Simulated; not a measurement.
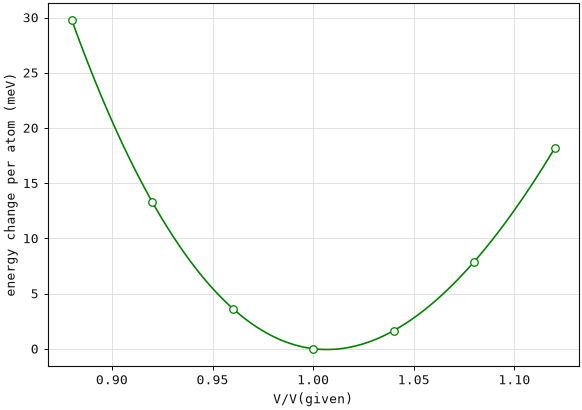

The plot gives the computed energy change per atom against V/V(given).

How it was computed, with an electronic-structure code: plane-wave DFT, scalar-relativistic PAW made under PBE with cores redone for the functional, no dispersion; the given relaxed cell is scaled uniformly, energy at zero smearing counts from the unscaled cell, pressure at the given Fermi-Dirac smearing is positive in compression. Level: RPBE, no spin polarisation.

Question: For which of these solids was it computed?
A. Cs, Fm-3m (No. 225), 131.0 Å³/atom
B. Ba, Fm-3m (No. 225), 69.3 Å³/atom
C. Co, Pm-3m (No. 221), 12.3 Å³/atom

Answer: B, Ba: energy change per atom from 0.00 meV to 29.80 meV, V0 69.77 Å³/atom, B0 7.49 GPa. The others give: Cs, energy change per atom from 0.00 meV to 14.00 meV, V0 132.4 Å³/atom, B0 1.65 GPa; Co, energy change per atom from 0 meV to 109 meV, V0 12.2 Å³/atom, B0 169 GPa.

For Co, limits of the calculation: held non-magnetic: a magnetic state may lie lower.

Timing: 21 timed runs behind this (RPBE equation of state) took 0.76 to 1.7 s of wall time each (median 1.1 s), on 2 threads of Arm Neoverse V2 or Intel Xeon Platinum 8488C (Sapphire Rapids), where recorded. Some hosts were shared, so the times are rough. The program was a development build.
